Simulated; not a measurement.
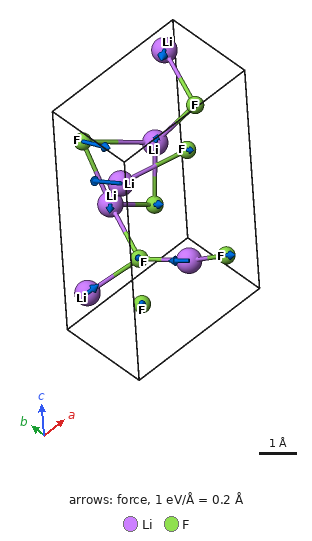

Starting geometry of solid LiF (a generated structure, set up in P1) (coarse preliminary run) with the computed forces as blue arrows. A ball-and-stick model of the cell of the calculation, reduced to other axes, seen slightly off an axis. Lengths and directions refer to the drawn axes.

These are results of DFT PBE, scalar-relativistic, plane waves, PAW, not measurements.

Input file:
```yaml
crystal:
  lattice:
    - [-5.162835426, 0.0136998326, -0.0034621966]
    - [-2.5952173713, 5.2672246939, 0.0736327486]
    - [-2.440942314, -0.0719754588, -5.5151564872]
  atoms:
    - { symbol: Li, position: [0.8356942577, 0.9905750486, 0.9035464261] }
    - { symbol: Li, position: [0.3557342964, 0.9023435183, 0.4326393228] }
    - { symbol: Li, position: [0.6947136439, 0.9333485722, 0.5665417598] }
    - { symbol: Li, position: [0.1841023038, 0.9342146473, 0.0745618165] }
    - { symbol: Li, position: [0.0836793891, 0.2974208454, 0.7814991517] }
    - { symbol: Li, position: [0.6478983045, 0.254065296, 0.1978797454] }
    - { symbol: F, position: [0.5784922945, 0.2326581126, 0.7847507038] }
    - { symbol: F, position: [0.1902132845, 0.1994248962, 0.2470797675] }
    - { symbol: F, position: [0.2524513303, 0.9945234043, 0.7430864561] }
    - { symbol: F, position: [0.7952017371, 0.988584146, 0.225612291] }
    - { symbol: F, position: [0.9413124, 0.6436334113, 0.7668872842] }
    - { symbol: F, position: [0.4405067583, 0.6292081019, 0.275915275] }
basis:
  ecutwfc: 420
kpoints:
  mp_grid: { grid: [4, 4, 4] }
hamiltonian:
  xc: pbe
scf:
  occupations: { method: gaussian, width: 0.1 }
  lower_state_search: "off"
output:
  forces: true
  stress: true
  eigenvalues: true
relax:
  adjacent_minimum: "off"
  f_tol: 0.025
  max_steps: 60
  cell: { stress_tol: 0.25 }
```

Run as
```bash
dft run input.yaml --threads 1 --pin off --max-ram 2560MiB --backend cpu --events-out ev --progress --plain --runs-dir out
```

### Is this structure relaxed? If not, where do the atoms go?

It isn't relaxed: the largest force vector, on Li6, is 7.85 eV/Å. The final displacements have little in common with the starting forces (cosine between the two patterns 0.20). Li6 moves most relative to the cell: 1.27 Å roughly along +a. Largest moves by element: Li 1.27 Å, F 0.72 Å. The drawn cell changes as follows: a 5.163 → 5.262 Å (+1.9 %), b 5.848 → 5.445 Å (−6.9 %), c 6.032 → 6.068 Å (+0.6 %), α 78.4° → 90.0°, β 66.1° → 57.4°, γ 64.1° → 64.7°; the volume changes by −15.7 %. Among the contacts that change: Li2–F7 4.079 → 1.884 Å, Li3–F12 4.043 → 2.168 Å, Li3–F8 3.363 → 1.997 Å, Li2–F9 1.826 → 2.964 Å. New near contacts form: Li2–F11 (3.06 → 2.07 Å), Li2–F7 (4.08 → 1.88 Å), Li3–F12 (4.04 → 2.17 Å), Li3–F8 (3.36 → 2.00 Å). Near contacts open: Li2–F8 (1.97 → 2.89 Å), Li2–F9 (1.83 → 2.96 Å). Bond angles that change, for instance: F10–Li6–F12 159.6° → 103.1°, F7–Li3–F10 117.6° → 172.0°, Li3–F10–Li4 111.5° → 75.7°. The space group stays P1 (No. 1). Over 22 accepted moves (26 points after the start) the energy falls by 385 meV per atom. The largest force component goes from 7.7 to 0.012 eV/Å. The pressure goes from 2.35 to 0.08 GPa. The line search rejected the trial step at point 7 of the run, counted from 0. At 3 points the geometry stayed and the basis and grid were re-selected for the new cell (energy shift of 2.7 meV per atom at most each time). Cost: 9.3 min on 1 thread of Arm Neoverse V2 (shared host), peak memory 0.44 GiB.
